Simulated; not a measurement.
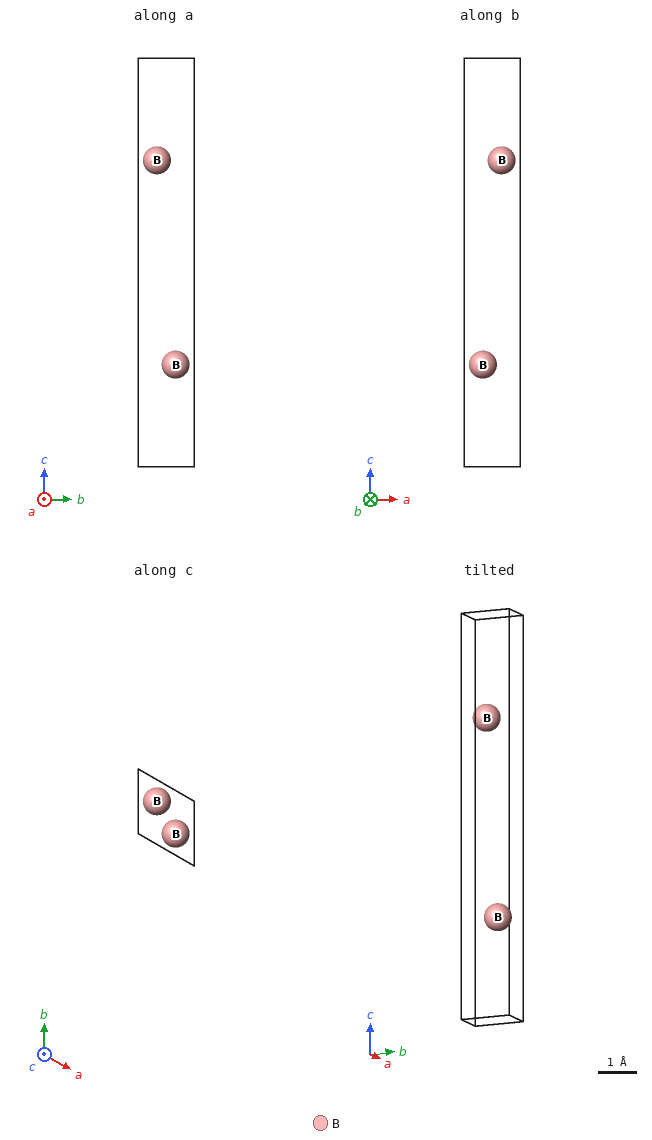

This ball-and-stick model is shown along the a axis, along the b axis, along the c axis and slightly off an axis. The edges of the conventional unit cell are marked.

Lattice parameters: a = 1.723 Å, b = 1.723 Å, c = 10.882 Å, α = 90.00°, β = 90.00°, γ = 120.00°.

Question: Record the structure as a table of Wyckoff sites.

Answer: Space group P6_3/mmc (No. 194).
| atom | site | x | y | z |
| --- | --- | --- | --- | --- |
| B | 2c | 0.3333 | 0.6667 | 0.2500 |

The structure was taken from a structure type filled with this element by a generator (whether the element takes this form wasn't checked). Earlier steps of the study may have refined or changed the cell and positions. It went into a calculation with the program.

The revPBE equation of state behind this (2 atoms in its input) needed 1.2 s on 2 threads of Arm Neoverse V1. The host was shared, and the program was a development build.
